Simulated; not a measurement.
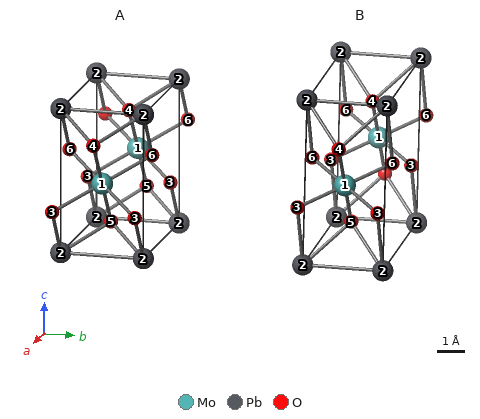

Two geometries of solid MoPbO$_{4}$ (built on the CaPbI4-10 type type), drawn at one scale. One is the start of a relaxation, the other its converged end. Style: ball-and-stick. Shown: the cell of the calculation, slightly off an axis.

These are results of DFT, PBEsol, plane waves, PAW, not measurements. Set-up: plane-wave cutoff 420 eV; k-point mesh 4 × 6 × 4; occupations fermi dirac; smearing width 0.03 eV; no spin polarisation; cell and atoms relaxed; force threshold 0.01 eV/Å; at most 120 steps.

Q: Which one is relaxed?

A: Structure B is the relaxed one. The largest moves relative to the cell, 0.48 Å, are those of O3 and O6. O6 goes along [1 0 −2]. Pb and Mo stay in place. Cell: a 5.081 → 4.833 Å (−4.9 %), b 3.176 → 3.079 Å (−3.0 %), c 5.546 → 6.217 Å (+12.1 %), β 90.2° → 102.2°. Volume +1.1 %. Among the contacts that change: Mo1–O4 2.197 → 1.861 Å, Pb2–O3 2.259 → 2.529 Å, Mo1–O3 2.198 → 1.988 Å, Pb2–O4 2.255 → 2.438 Å. Bond angles that change, for instance: Mo1–O4–Pb2 91.7° → 106.8°, Pb2–O4–Pb2 89.5° → 78.3°, O3–Mo1–O3 92.5° → 101.5°. The space group stays P2/m (No. 10). Over 22 accepted moves (27 points after the start) the energy falls by 3.559 eV per cell of the calculation. Largest force component: 3 eV/Å at the start, 0.00072 eV/Å at the end. Pressure: −13.90 GPa at the start and 0.01 GPa at the end. The SCF was repeated 5 times at an unchanged geometry on a basis and grid sized afresh for the cell, which shifted the energy by 64.8 meV per cell of the calculation at most.

Limits of the set-up: without a dispersion correction the spacing of layers or molecules that only dispersion holds together is unreliable.

The PBEsol relaxation behind this (6 atoms in its input) took 85 s (wall time) on 2 threads of Arm Neoverse V2, with a peak memory of 0.43 GiB. Launch command: `dft run input.yaml --threads 2 --pin off --max-ram 2211MiB --backend cpu --events-out ev --progress --plain --runs-dir out`. The host was shared, so the time is rough. The program was a development build.
